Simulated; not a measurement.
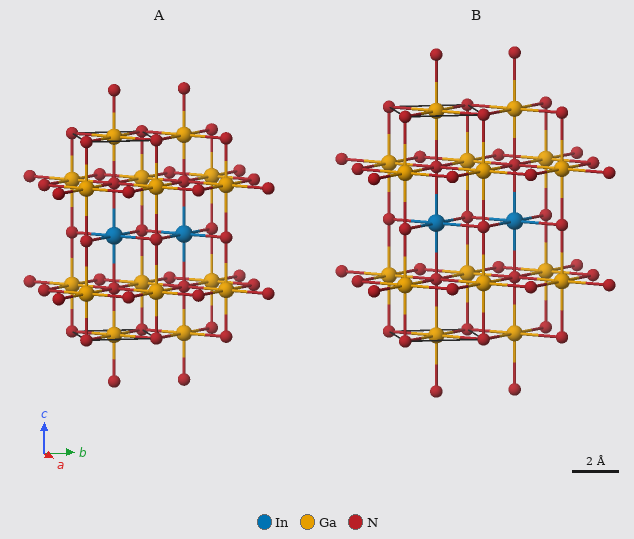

Two geometries of crystalline InGa₃N₄ (a generated structure, set up in P4/mmm) (coarse preliminary run), drawn at one scale. One is the start of a relaxation, the other its converged end. Style: ball-and-stick. Shown: the cell of the calculation, repeated 1 × 2 × 1 with one cell outlined, slightly off an axis.

Computed with DFT PBE, scalar-relativistic, plane waves, PAW. Settings: plane-wave cutoff 420 eV; k-point mesh 6 × 6 × 2; occupations gaussian; smearing width 0.1 eV; no spin polarisation; cell and atoms relaxed; force threshold 0.04 eV/Å; at most 70 steps.

Question: Which one is relaxed?

Answer: Structure A is the relaxed one. After 4 accepted moves (6 points after the start) the energy has fallen by 595 meV per atom. Largest force component: 0.3 eV/Å at the start, 0.027 eV/Å at the end. The pressure goes from −27.29 to −0.22 GPa. The line search rejected the trial step at point 3 of the run, counted from 0. At 1 point the geometry stayed and the basis and grid were re-selected for the new cell (energy shift of 3.7 meV per atom at most each time). The largest moves relative to the cell, 0.14 Å, are those of N atoms. Largest moves by element: N 0.14 Å, Ga 0.13 Å. In stays in place. The drawn cell changes as follows: a = b 3.510 → 3.128 Å (−10.9 %), c 9.927 → 8.763 Å (−11.7 %); the volume changes by −29.9 %. Among the contacts that change: Ga–N 2.482 → 2.055 Å, In–N 2.482 → 2.212 Å, Ga–N 2.482 → 2.212 Å, Ga–N 2.482 → 2.321 Å. The space group stays P4/mmm (No. 123).

The PBE cell relaxation behind this (8 atoms in its input) took 51 s of wall time on one thread of Intel Xeon Platinum 8259CL (Skylake/Cascade Lake), with a peak memory of 0.5 GiB. The command was `dft run input.yaml --threads 1 --pin off --max-ram 2560MiB --backend cpu --events-out ev --progress --plain --runs-dir out`. The host was shared with other jobs. The program was a development build.
